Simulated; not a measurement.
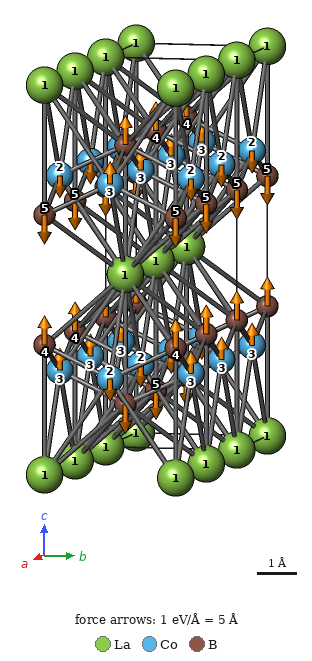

A changed version of solid LaCo₂B₂ (built on the ThCr2Si2 type), with the computed forces as orange arrows. Besides, the cell is strained by −2.0 % along b and none across it (volume −2.0 %). Style: ball-and-stick. Shown: the conventional cell (2 times the calculation's cell), repeated 3 × 1 × 1 with one cell outlined, slightly off an axis. Lengths and directions refer to the drawn axes.

Method: DFT PBE, scalar-relativistic, plane waves, PAW. (plane-wave cutoff 420 eV; k-point mesh 10 × 10 × 10; occupations gaussian; smearing width 0.05 eV; collinear spin)

Question: How do the forces relate to the distortion?

Answer: The atoms keep their fractional coordinates. No relaxation follows. Near-neighbour distances before and after: B–Co 1.990 → 1.957 to 1.990 Å, B–La 3.068 → 3.047 Å, Co–La 3.134 → 3.113 to 3.134 Å. The space group (tolerance 0.01 Å) goes from I4/mmm (No. 139) to Immm (No. 71). Energy change: +5.6 meV per atom. Pressure: 0.0 GPa before, 3.7 GPa after. The principal stresses (compression positive) are 6.9 GPa along b, 2.3 GPa along c, 2.1 GPa along a. The largest forces, 0.16 eV/Å, act on B4 and B5; on B4 it points along +c. It is metallic before and after.

Wall-clock times with 5 atoms in the input: PBE single point, 13 s; PBE cell relaxation, 76 s. They ran on 4 threads of Intel Xeon Platinum 8488C (Sapphire Rapids). Each time covers all that its run computed. The hosts were shared with other jobs. The program was a development build.
